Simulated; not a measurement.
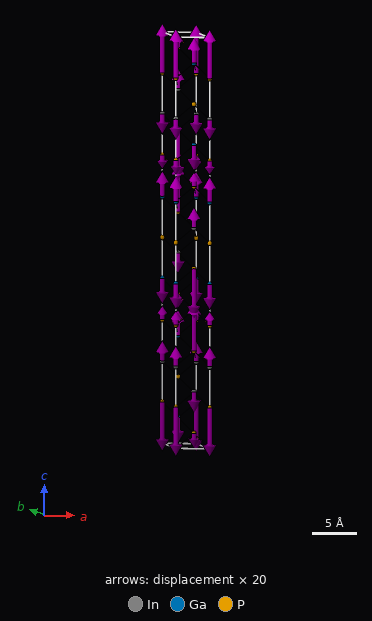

A relaxation of a crystal of In2Ga3P5 (a generated structure, set up in R-3m) (coarse preliminary run). The starting structure is drawn; purple arrows show the displacements (the part carried along by the change of the cell is left out), magnified 20 times.

Style: ball-and-stick. Shown: the conventional cell (3 times the calculation's cell), slightly off an axis. Lengths and directions refer to the drawn axes.

Computed with DFT PBE, scalar-relativistic, plane waves, PAW. Settings: plane-wave cutoff 420 eV; k-point mesh 6 × 6 × 6; occupations gaussian; smearing width 0.1 eV; no spin polarisation; cell and atoms relaxed; force threshold 0.04 eV/Å; at most 70 steps.

> Which element moves most?

Phosphorus: up to 0.29 Å, against 0.15 Å for gallium.

> Describe the change and its energy.

The largest moves relative to the cell, 0.29 Å, are those of P atoms. By element the largest moves are P 0.29 Å, Ga 0.15 Å, In 0.12 Å. Cell: a = b 3.882 → 3.731 Å (−3.9 %), c 47.544 → 46.707 Å (−1.8 %). Volume −9.2 %. Some distances before and after: Ga–P 2.745 → 2.580 Å, Ga–P 2.745 → 2.609 Å, In–P 2.745 → 2.760 Å, In–P 2.745 → 2.731 Å. Among the angles between lasting bonds that change: In–P–Ga 180.0° → 174.7°, P–In–P 90.0° → 85.1°, In–P–In 90.0° → 85.1°. The space group stays R-3m (No. 166). After 3 accepted moves (4 points after the start) the energy has fallen by 64.9 meV per atom. The largest force component goes from 0.72 to 0.028 eV/Å. The pressure goes from −5.41 to 0.01 GPa. The SCF was repeated once at an unchanged geometry on a basis and grid sized afresh for the cell, which shifted the energy by 0.4 meV per atom at most. The run took 62 s on 4 threads of Intel(R) Xeon(R) Processor @ 2.50GHz (Skylake/Cascade Lake), with other jobs on the host, peak memory 0.84 GiB.
